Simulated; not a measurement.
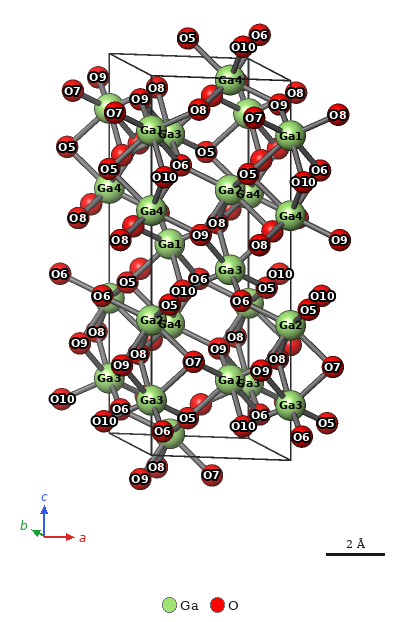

**Figure 1.** The input geometry of run 1 (ball-and-stick view of the cell 3 times as large as that of the calculation, set on its symmetry axes, seen slightly off an axis; bonded neighbours outside the cell are drawn too; atoms are numbered from 1 in the order of the input).

# Two runs on Ga2O3

System: Ga2O3 (R-3c, 10 atoms in the cell).
Method of run 1: DFT, PBE, plane waves, PAW, no spin polarisation.

The structure was built on a prototype by a generator. The geometry comes from this level: r2SCAN. Text and figures count atoms from 1; the logs count them from 0 in places.

**Input file, run 1**
```yaml
crystal:
  lattice:
    - [2.4922597451, 1.4389068347, 4.4806440167]
    - [-2.4922597451, 1.4389068347, 4.4806440167]
    - [0.0, -2.8778136694, 4.4806440168]
  atoms:
    - { symbol: Ga, position: [0.8554260895, 0.8554260895, 0.8554260895] }
    - { symbol: Ga, position: [0.3554260895, 0.3554260895, 0.3554260895] }
    - { symbol: Ga, position: [0.1445739105, 0.1445739105, 0.1445739105] }
    - { symbol: Ga, position: [0.6445739105, 0.6445739105, 0.6445739105] }
    - { symbol: O, position: [0.4463666996, 0.0536333004, 0.75] }
    - { symbol: O, position: [0.0536333004, 0.75, 0.4463666996] }
    - { symbol: O, position: [0.5536333004, 0.9463666996, 0.25] }
    - { symbol: O, position: [0.25, 0.5536333004, 0.9463666996] }
    - { symbol: O, position: [0.9463666996, 0.25, 0.5536333004] }
    - { symbol: O, position: [0.75, 0.4463666996, 0.0536333004] }
kpoints:
  mp_grid: { grid: [6, 6, 6] }
  band_path:
    path:
      - [0.0, 0.0, 0.0]
      - [0.5, 0.5, 0.5]
      - [0.7645800869, 0.2354199131, 0.5]
      - [0.5, -0.2354199131, 0.2354199131]
      - [0.5, 0.0, 0.0]
      - [0.3677099566, -0.3677099566, 0.0]
      - [0.6322900434, 0.0, 0.3677099566]
      - [0.5, 0.0, 0.5]
      - [0.0, 0.166667, -0.166667]
    npoints: 1
hamiltonian:
  xc: pbe
scf:
  occupations: { method: fixed }
  n_extra_bands: 6
output:
  forces: true
  stress: true
  eigenvalues: true
```

Launched with:
```bash
dft run input.yaml --threads 2 --pin off --max-ram 3686MiB --backend cpu --events-out ev --progress --plain --runs-dir out
```

Hardware: 2 threads of Arm Neoverse V2, 24 GiB of memory available, shared host.

**Output, shortened to warnings, some set-up lines, iterations and results (run 1)**
```
Basis set: ecut = 420 eV, 1887 PW (Γ), exchange–correlation on 72×72×72 points (8 copies of the dense FFT grid, shifted against one another)
Symmetry: 12 space group operations
k-points: 32 of 216
Initial density: superposition of atomic densities (neutral atoms: chi_scale 0, normalization atom), corrected by the library's trained network
[...]
SCF iter   1: F=—  HF=-18539.693938 eV  |F-HF|=—  |Δ(HF+E_count)|=         —  Δρ=1.03e-3  dr2=2.33e-4  ethr=1.77e-3  ⟨swp⟩=5.0  Hψ=5113  notcnv=0  defer=125
SCF iter   2: F=—  HF=-18539.694342 eV  |F-HF|=—  |Δ(HF+E_count)|=   4.04e-4  Δρ=5.71e-4  dr2=6.83e-5  ethr=2.65e-7  ⟨swp⟩=2.8  Hψ=3579  notcnv=0  defer=128
SCF iter   3: F=—  HF=-18539.694692 eV  |F-HF|=—  |Δ(HF+E_count)|=   3.50e-4  Δρ=2.77e-4  dr2=2.13e-5  ethr=7.76e-8  ⟨swp⟩=2.0  Hψ=2616  notcnv=0  defer=122
SCF iter   4: F=—  HF=-18539.694787 eV  |F-HF|=—  |Δ(HF+E_count)|=   9.50e-5  Δρ=3.93e-5  dr2=1.36e-6  ethr=2.42e-8  ⟨swp⟩=2.0  Hψ=2953  notcnv=0  defer=128
SCF iter   5: F=—  HF=-18539.694789 eV  |F-HF|=—  |Δ(HF+E_count)|=   1.95e-6  Δρ=1.25e-5  dr2=1.74e-7  ethr=1.55e-9  ⟨swp⟩=2.0  Hψ=2915  notcnv=0  defer=128
SCF iter   6: F=-18539.694789 eV  HF=-18539.694789 eV  |F-HF|=9.99e-9  |Δ(HF+E_count)|=   2.24e-7  Δρ=5.16e-6  dr2=1.63e-8  ethr=1.14e-10  ⟨swp⟩=12.0  Hψ=7142  notcnv=0
SCF 1 converged in 6 iterations: F = -18539.694789 eV  dr2 = 1.63e-8
NSCF: frozen V_eff on 9 k-points
SCF converged after 6 iterations
Free energy (F): -18539.694789 eV
Harris-Foulkes:  -18539.694789 eV  (|F-HF|=9.99e-9)
Internal energy: -18539.694789 eV  (E = F + TS)
E sigma→0 (E₀):  -18539.694789 eV
Fermi energy:    9.236154 eV
--- Per-component energies (eV) ---
  E_band       = 14.721209
  E_kinetic    = 1525.425540
  E_local      = -8510.464942  (includes V_loc(G=0)·N_el)
  E_nonlocal   = 2024.378140
  E_hartree    = 3849.618204
  E_xc         = -713.801486
  E_vxc        = -792.412876  (∫ρ·V_xc dr)
  E_paw        = -8947.025986  (= ΣΔE_a)
  E_vpaw       = -1931.461716  (= ΣTr[D̂ρ^β])
  E_aug_tail   = 0.014666  (compensation charges beyond the density's cutoff)
  E_ewald      = -7767.838925
  E_smearing   = -0.000000  (= −TS)
  E_closure    = 0.000000  (closes the sum)
  Σ components = -18539.694789   (vs F -18539.694789, Δ=0.00e0)
--- Forces (eV/Å), atoms counted from 1 ---
  atom   1  Ga     0.00000000     0.00000000     0.04994524
  atom   2  Ga    -0.00000000     0.00000000     0.04994524
  atom   3  Ga    -0.00000000    -0.00000000    -0.04994524
  atom   4  Ga     0.00000000    -0.00000000    -0.04994524
  atom   5  O      0.02500833     0.00000000    -0.00000000
  atom   6  O     -0.01250416    -0.02165785     0.00000000
  atom   7  O     -0.02500833     0.00000000     0.00000000
  atom   8  O      0.01250416    -0.02165785     0.00000000
  atom   9  O      0.01250416     0.02165785    -0.00000000
  atom  10  O     -0.01250416     0.02165785    -0.00000000
  max |Σ_I F_I| component: 1.39e-17 eV/Å
--- Stress (GPa, compression-positive) ---
        9.806190       0.000000      -0.000000
       -0.000000       9.806190      -0.000000
       -0.000000      -0.000000       8.638659
  P = ⅓ Tr σ = 9.4170 GPa (94.170 kbar)
```

Run 2 used a changed input.

**The two runs side by side**

```csv
quantity,run 1,run 2
outcome,converged,converged
free energy per atom (eV),−1853.9695,−1857.7664
gap on the mesh (eV),2.85,3.55
pressure (GPa),9.42,0.00
largest force (eV/Å),0.050,0.005
SCF iterations,6,7
irreducible k-points,32,32
plane waves at Γ,1887,2429
wall time (shared host),5.5 s,13 s
```

Which change of the input explains these differences?

The change (lines with − go, lines with + come):
```diff
-  xc: pbe
+  xc: r2scan
```

The total energies belong to different methods, so their difference says nothing on which is more stable or more accurate. The gap on the mesh goes from 2.85 to 3.55 eV. The pressure goes from 9.42 to 0.00 GPa. The largest force goes from 0.050 to 0.005 eV/Å. The functional changes from PBE to r2SCAN. The SCF takes 7 iterations against 6. The default cutoff goes from 420 to 500 eV with the change. The plane waves at Γ go from 1887 to 2429. On the same kind of shared host run 2 took about 2.3 times as long.

**Output, shortened to warnings, some set-up lines, iterations and results (run 2)**
```
Basis set: ecut = 500 eV, 2429 PW (Γ), exchange–correlation on 160×160×160 points (64 copies of the dense FFT grid, shifted against one another)
Symmetry: 12 space group operations
k-points: 32 of 216
Initial density: superposition of atomic densities (neutral atoms: chi_scale 0, normalization atom), corrected by the library's trained network
[...]
SCF iter   1: F=—  HF=-18577.463524 eV  |F-HF|=—  |Δ(HF+E_count)|=         —  Δρ=1.46e-2  dr2=9.16e-2  dr2_τ=3.90e-1  ethr=1.77e-3  ⟨swp⟩=5.0  Hψ=5228  notcnv=0  defer=120
SCF iter   2: F=—  HF=-18577.665498 eV  |F-HF|=—  |Δ(HF+E_count)|=   2.02e-1  Δρ=7.54e-3  dr2=3.10e-2  dr2_τ=1.04e-3  ethr=1.04e-4  ⟨swp⟩=2.2  Hψ=3369  notcnv=0  defer=126
SCF iter   3: F=—  HF=-18577.664972 eV  |F-HF|=—  |Δ(HF+E_count)|=   5.26e-4  Δρ=3.82e-3  dr2=4.58e-3  dr2_τ=6.61e-4  ethr=3.52e-5  ⟨swp⟩=3.0  Hψ=2985  notcnv=0  defer=128
SCF iter   4: F=—  HF=-18577.664397 eV  |F-HF|=—  |Δ(HF+E_count)|=   5.75e-4  Δρ=6.10e-4  dr2=1.81e-4  dr2_τ=5.66e-5  ethr=5.21e-6  ⟨swp⟩=2.0  Hψ=2824  notcnv=0  defer=128
SCF iter   5: F=—  HF=-18577.664471 eV  |F-HF|=—  |Δ(HF+E_count)|=   7.34e-5  Δρ=1.48e-4  dr2=1.11e-5  dr2_τ=1.50e-6  ethr=2.06e-7  ⟨swp⟩=2.0  Hψ=2952  notcnv=0  defer=90
SCF iter   6: F=—  HF=-18577.664483 eV  |F-HF|=—  |Δ(HF+E_count)|=   1.21e-5  Δρ=1.86e-5  dr2=3.09e-7  dr2_τ=1.72e-8  ethr=1.26e-8  ⟨swp⟩=2.0  Hψ=2952  notcnv=0  defer=67
SCF iter   7: F=-18577.664483 eV  HF=-18577.664483 eV  |F-HF|=5.98e-9  |Δ(HF+E_count)|=   1.29e-7  Δρ=6.80e-6  dr2=4.36e-8  dr2_τ=1.47e-9  ethr=1.14e-10  ⟨swp⟩=11.9  Hψ=7302  …
SCF 1 converged in 7 iterations: F = -18577.664483 eV  dr2 = 4.36e-8
NSCF: frozen V_eff on 9 k-points
SCF converged after 7 iterations
Free energy (F): -18577.664483 eV
Harris-Foulkes:  -18577.664483 eV  (|F-HF|=5.98e-9)
Internal energy: -18577.664483 eV  (E = F + TS)
E sigma→0 (E₀):  -18577.664483 eV
Fermi energy:    8.802595 eV
--- Per-component energies (eV) ---
  E_band       = -47.826923
  E_kinetic    = 1528.380229
  E_local      = -8527.646998  (includes V_loc(G=0)·N_el)
  E_nonlocal   = 2032.924621
  E_hartree    = 3866.299601
  E_xc         = -684.723068
  E_vxc        = -863.677122  (∫ρ·V_xc dr)
  E_paw        = -9022.261854  (= ΣΔE_a)
  E_vpaw       = -2001.555617  (= ΣTr[D̂ρ^β])
  E_aug_tail   = 0.005836  (compensation charges beyond the density's cutoff)
  E_vtau       = 51.140351  (kinetic-family band-sum trace: ∫τ·v_τ [+ j·A + Jᵃ·Aᵃ] dr)
  E_ewald      = -7767.838925
  E_core_change = -2.803925  (= ΣΔE_core)
  E_smearing   = -0.000000  (= −TS)
  E_closure    = -0.000000  (closes the sum)
  Σ components = -18577.664483   (vs F -18577.664483, Δ=0.00e0)
--- Forces (eV/Å), atoms counted from 1 ---
  atom   1  Ga     0.00000000    -0.00000000    -0.00492814
  atom   2  Ga    -0.00000000    -0.00000000    -0.00492814
  atom   3  Ga    -0.00000000     0.00000000     0.00492814
  atom   4  Ga     0.00000000     0.00000000     0.00492814
  atom   5  O      0.00174656    -0.00000000     0.00000000
  atom   6  O     -0.00087328    -0.00151257     0.00000000
  atom   7  O     -0.00174656    -0.00000000    -0.00000000
  atom   8  O      0.00087328    -0.00151257     0.00000000
  atom   9  O      0.00087328     0.00151257    -0.00000000
  atom  10  O     -0.00087328     0.00151257    -0.00000000
  max |Σ_I F_I| component: 3.36e-18 eV/Å
--- Stress (GPa, compression-positive) ---
        0.009373       0.000000       0.000000
       -0.000000       0.009373      -0.000000
        0.000000      -0.000000      -0.019420
  P = ⅓ Tr σ = -0.0002 GPa (-0.002 kbar)
```

For run 1: The cell is under a pressure of 9.4 GPa at this level, so it is not at its volume of zero pressure.
